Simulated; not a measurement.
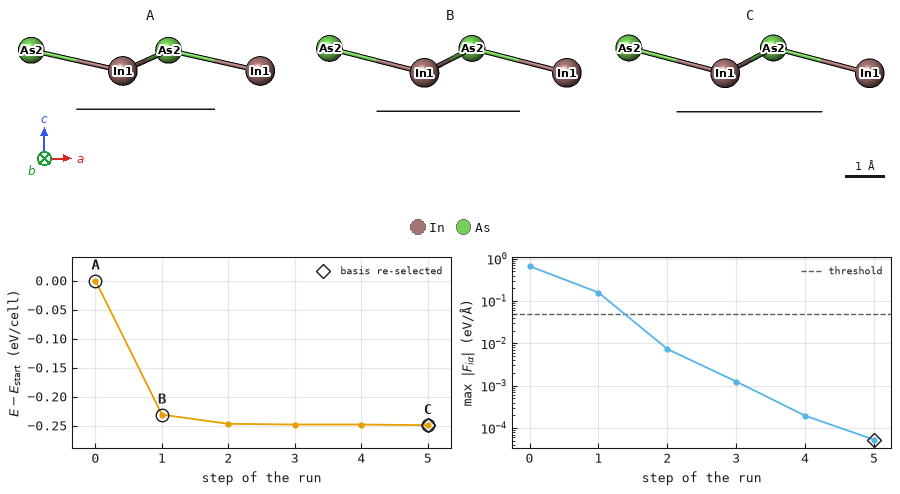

Frames of a relaxation of a slab of composition InAs (coarse preliminary run), marked on the history of the run. A ball-and-stick model of the 1 × 2 repeat of the cell, outlined in the plane, without the vacuum, seen along the b axis.

These are results of DFT PBE, scalar-relativistic, plane waves, PAW, not measurements. Set-up: plane-wave cutoff 420 eV; k-point mesh 6 × 6 × 1; occupations gaussian; smearing width 0.1 eV; no spin polarisation; cell and atoms relaxed; force threshold 0.05 eV/Å; at most 80 steps.

> What happens along the run?

The largest moves relative to the cell and the layer's centre, 0.061 Å, are those of In1 and As2. In1 goes along the normal (−c). Largest moves by element: In 0.061 Å, As 0.061 Å. In the plane the drawn cell goes a 4.145 → 4.360 Å (+5.2 %), b 8.291 → 8.720 Å (+5.2 %). Near-neighbour distances that change, for instance: In1–As2 2.453 → 2.603 Å. The energy falls by 0.249 eV per cell of the calculation in 4 accepted moves (5 points after the start). The largest force component goes from 0.67 to under 0.0001 eV/Å. The SCF was repeated once at an unchanged geometry on a basis and grid sized afresh for the cell, which shifted the energy by 1.2 meV per cell of the calculation at most. The program noted that it reset the height of the cell. The run took 13 s on 4 threads of Arm Neoverse V1, with other jobs on the host, peak memory 0.65 GiB. From step 0 to 1: In and As atoms move most (0.05 Å), energy −0.231 eV per cell of the calculation. From step 1 to 5: energy −18.2 meV per cell of the calculation.
